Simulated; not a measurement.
# Calculations on Be

Part 1: Relaxation

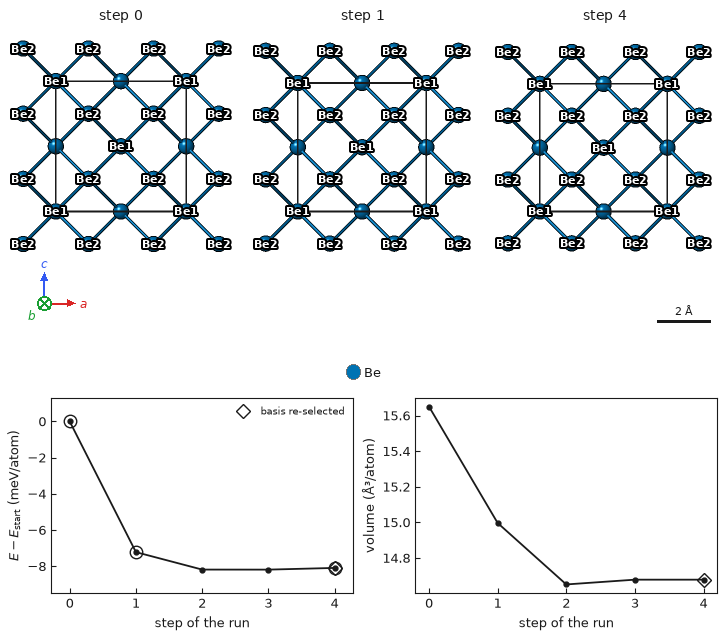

Frames of a relaxation of crystalline Be (a generated structure, set up in Fd-3m), marked on the history of the run. The picture is a ball-and-stick view of the conventional cell (4 times the calculation's cell), seen along the b axis. Lengths and directions refer to the drawn axes.

Computed with DFT, PBE, PAW with the program's default frozen-core files, scalar-relativistic; changed: scf.initial_density.chi_scale = 0.0, scf.lower_state_search = "off", basis.ecutrho_ratio = 4.

Input
```yaml
crystal:
  lattice:
    - [0.0, 2.5013484645, 2.5013484645]
    - [2.5013484645, 0.0, 2.5013484645]
    - [2.5013484645, 2.5013484645, 0.0]
  atoms:
    - { symbol: Be, position: [0.0, 0.0, 0.0] }
    - { symbol: Be, position: [0.25, 0.25, 0.25] }
kpoints:
  mp_grid: { grid: [13, 13, 13] }
scf:
  occupations: { method: fermi_dirac, width: 0.08 }
  initial_density: { chi_scale: 0.0 }
  lower_state_search: "off"
hamiltonian:
  xc: pbe
  pseudopotentials: { kind: paw }
output:
  forces: true
  stress: true
relax:
  f_tol: 0.005
  max_steps: 80
  cell: {}
basis:
  ecutrho_ratio: 4
```

Run as
```bash
dft run input.yaml --threads 1 --pin off --max-ram 2048MiB --backend cpu --events-out ev --progress --plain --runs-dir out
```

What happens along the run?

The energy falls by 8.1 meV per atom in 3 accepted moves (4 points after the start). All forces vanish by symmetry, so only the cell relaxes. Pressure: −2.53 GPa at the start and −0.01 GPa at the end. At 1 point the geometry stayed and the basis and grid were re-selected for the new cell (energy shift of 0.1 meV per atom at most each time). The atoms keep their places relative to the cell (all moves are under 0.005 Å). The drawn cell changes as follows: a = b = c 5.003 → 4.897 Å (−2.1 %); the volume changes by −6.2 %. Among the contacts that change: Be1–Be2 2.166 → 2.120 Å. The space group stays Fd-3m (No. 227). Energy changes below include the shifts from bases selected anew. From step 0 to 1: volume −4.2 %, energy −7.2 meV per atom. From step 1 to 4: volume −2.1 %, energy −0.9 meV per atom.

| step | E − E(0), meV/atom | pressure, GPa | volume, Å³/atom | note |
| --- | --- | --- | --- | --- |
| 0 | 0.00 | -2.53 | 15.650 |  |
| 1 | -7.22 | -0.91 | 14.997 |  |
| 2 | -8.18 | 0.08 | 14.652 |  |
| 3 | -8.18 | 0.00 | 14.678 |  |
| 4 | -8.09 | -0.01 | 14.678 | same geometry, new basis |

Part 2: Relaxation

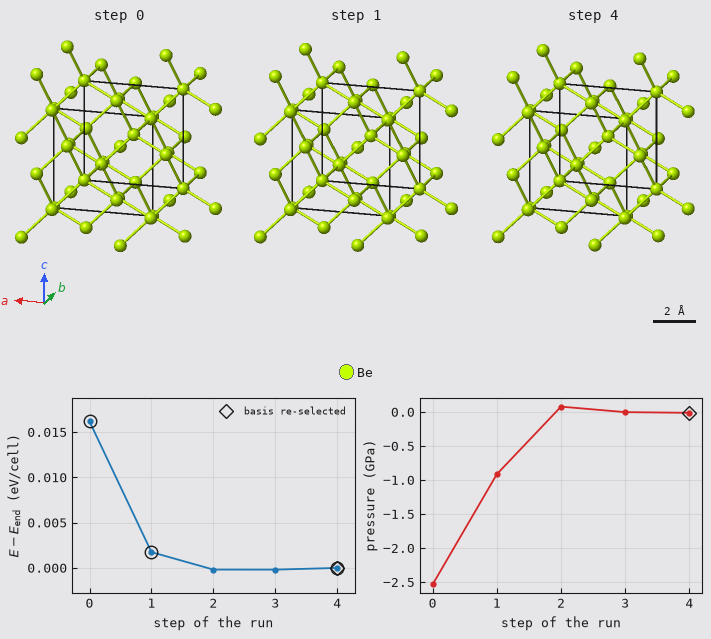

Frames of a relaxation of crystalline Be (a generated structure, set up in Fd-3m), marked on the history of the run. The picture is a ball-and-stick view of the conventional cell (4 times the calculation's cell), seen from a free direction. Lengths and directions refer to the drawn axes.

Case: cell and atoms relaxed from a first guess.

Theory: DFT, PBE, PAW with the program's default frozen-core files, scalar-relativistic.

Input file:
```yaml
crystal:
  lattice:
    - [0.0, 2.5013484645, 2.5013484645]
    - [2.5013484645, 0.0, 2.5013484645]
    - [2.5013484645, 2.5013484645, 0.0]
  atoms:
    - { symbol: Be, position: [0.0, 0.0, 0.0] }
    - { symbol: Be, position: [0.25, 0.25, 0.25] }
kpoints:
  mp_grid: { grid: [13, 13, 13] }
scf:
  occupations: { method: fermi_dirac, width: 0.08 }
hamiltonian:
  xc: pbe
  pseudopotentials: { kind: paw }
output:
  forces: true
  stress: true
relax:
  f_tol: 0.005
  max_steps: 80
  cell: {}
```

Command:
```bash
dft run input.yaml --threads 1 --pin off --max-ram 2048MiB --backend cpu --events-out ev --progress --plain --runs-dir out
```

Question: What happens along the run?

Answer: After 3 accepted moves (4 points after the start) the energy has fallen by 16.2 meV per cell of the calculation. All forces vanish by symmetry, so only the cell relaxes. Pressure: −2.53 GPa at the start and −0.01 GPa at the end. The SCF was repeated once at an unchanged geometry on a basis and grid sized afresh for the cell, which shifted the energy by 0.2 meV per cell of the calculation at most. The atoms keep their places relative to the cell (all moves are under 0.005 Å). The drawn cell changes as follows: a = b = c 5.003 → 4.897 Å (−2.1 %); the volume changes by −6.2 %. Some distances before and after: Be1–Be2 2.166 → 2.120 Å. The space group stays Fd-3m (No. 227). From step 0 to 1: volume −4.2 %, energy −14.4 meV per cell of the calculation. From step 1 to 4: volume −2.1 %, energy −1.7 meV per cell of the calculation.

| step | E − E(0), meV/atom | pressure, GPa | volume, Å³/atom | note |
| --- | --- | --- | --- | --- |
| 0 | 0.00 | -2.53 | 15.650 |  |
| 1 | -7.22 | -0.91 | 14.997 |  |
| 2 | -8.18 | 0.08 | 14.652 |  |
| 3 | -8.18 | 0.00 | 14.678 |  |
| 4 | -8.09 | -0.01 | 14.678 | same geometry, new basis |

Part 3: A change

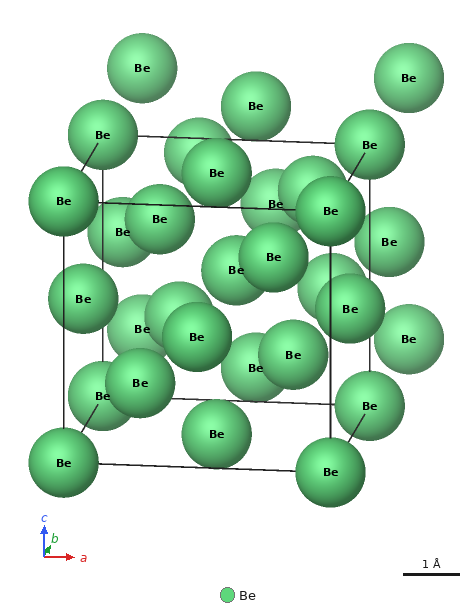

The starting point is a crystal of Be (a generated structure, set up in Fd-3m). The picture is a spheres-only view of the conventional cell (4 times the calculation's cell), repeated 1 × 2 × 1 with one cell outlined, seen from a free direction. Lengths and directions refer to the drawn axes.

Method: DFT, PBE, PAW with the program's default frozen-core files, scalar-relativistic. (plane-wave cutoff 420 eV; k-point mesh 13 × 13 × 13; occupations fermi dirac; smearing width 0.08 eV; no spin polarisation)

The variant: All lengths are scaled by +0.7 % (volume +2.0 %), the atoms keeping their fractional coordinates. No relaxation follows.

### Predict the response.

The energy changes by less than 1 meV per atom. Pressure: 0.0 GPa before, −0.9 GPa after. All forces vanish by symmetry. Near-neighbour distances before and after: Be–Be 2.120 → 2.134 Å. The space group stays Fd-3m (No. 227).

Run times: 3 timed runs behind this (inputs of 2 atoms) took 2 to 6.3 s of wall time each, on one thread of Arm Neoverse N1. The hosts were shared, so the times are rough. The program was a development build.
